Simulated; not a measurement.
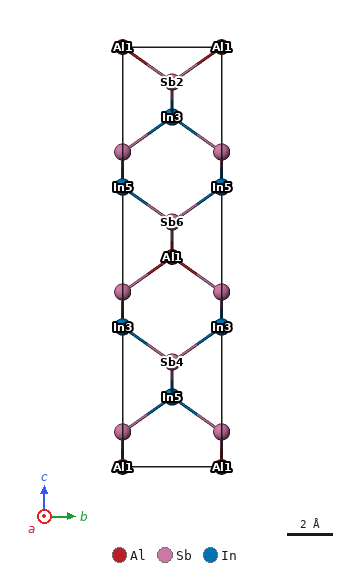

This is the input geometry for a relaxation of crystalline AlIn₂Sb₃ (a generated structure, set up in I-4m2). The picture is a ball-and-stick view of the conventional cell (2 times the calculation's cell), seen along the a axis. Lengths and directions refer to the drawn axes.

All numbers below come from an electronic-structure code, DFT, PBE, plane waves, PAW.

The input:
```yaml
crystal:
  lattice:
    - [-2.2131956323, 2.2131956323, 9.389793838]
    - [2.2131956323, -2.2131956323, 9.389793838]
    - [2.2131956323, 2.2131956323, -9.389793838]
  atoms:
    - { symbol: Al, position: [0.0, 0.0, 0.0] }
    - { symbol: Sb, position: [0.4166666667, 0.9166666667, 0.5] }
    - { symbol: In, position: [0.3333333333, 0.3333333333, 0.0] }
    - { symbol: Sb, position: [0.75, 0.25, 0.5] }
    - { symbol: In, position: [0.6666666667, 0.6666666667, 0.0] }
    - { symbol: Sb, position: [0.0833333333, 0.5833333333, 0.5] }
kpoints:
  mp_grid: { grid: [8, 8, 8] }
hamiltonian:
  xc: pbe
scf:
  occupations: { method: fermi_dirac, width: 0.02 }
relax:
  f_tol: 0.005
  cell: {}
output:
  write_density: true
  write_potential: true
  elf: true
  volumetric_format: npy
```

Command:
```bash
dft run input.yaml --threads 4 --pin off --max-ram 6451MiB --backend cpu --events-out ev --progress --plain --runs-dir out
```

> Where does the relaxation end?

The energy falls by 88.6 meV per atom in 4 accepted moves (5 points after the start). The largest force component goes from 1.2 to 0.0011 eV/Å. Pressure: 6.22 GPa at the start and −0.01 GPa at the end. The SCF was repeated once at an unchanged geometry on a basis and grid sized afresh for the cell, which shifted the energy by 0.7 meV per atom at most. The largest moves relative to the cell, 0.15 Å, are those of Sb2 and Sb6. Sb2 goes along +c. By element the largest moves are Sb 0.15 Å, In 0.07 Å. Al stays in place. The drawn cell changes as follows: a = b 4.426 → 4.589 Å (+3.7 %), c 18.780 → 19.507 Å (+3.9 %); the volume changes by +11.7 %. Some distances before and after: In5–Sb6 2.711 → 2.860 Å, In3–Sb4 2.711 → 2.851 Å, Al1–Sb2 2.711 → 2.730 Å. Bond angles that change, for instance: Sb2–Al1–Sb2 109.5° → 114.4°, Al1–Sb6–Al1 109.5° → 114.4°, Sb2–In3–Sb2 109.5° → 106.7°. The space group stays I-4m2 (No. 119). The run took 77 s on 4 threads of Arm Neoverse V1, on a shared host, peak memory 0.82 GiB.

Final geometry:

```
CELL_PARAMETERS angstrom
-2.29455 2.29455 9.75351
2.29455 -2.29455 9.75351
2.29455 2.29455 -9.75351
ATOMIC_POSITIONS crystal
Al 0.00000 0.00000 0.00000
Sb 0.42421 0.92421 0.50000
In 0.33672 0.33672 0.00000
Sb 0.75000 0.25000 0.50000
In 0.66328 0.66328 0.00000
Sb 0.07579 0.57579 0.50000
```

After the run, drawn alike:

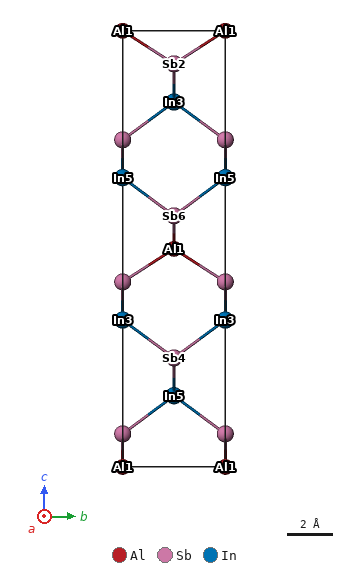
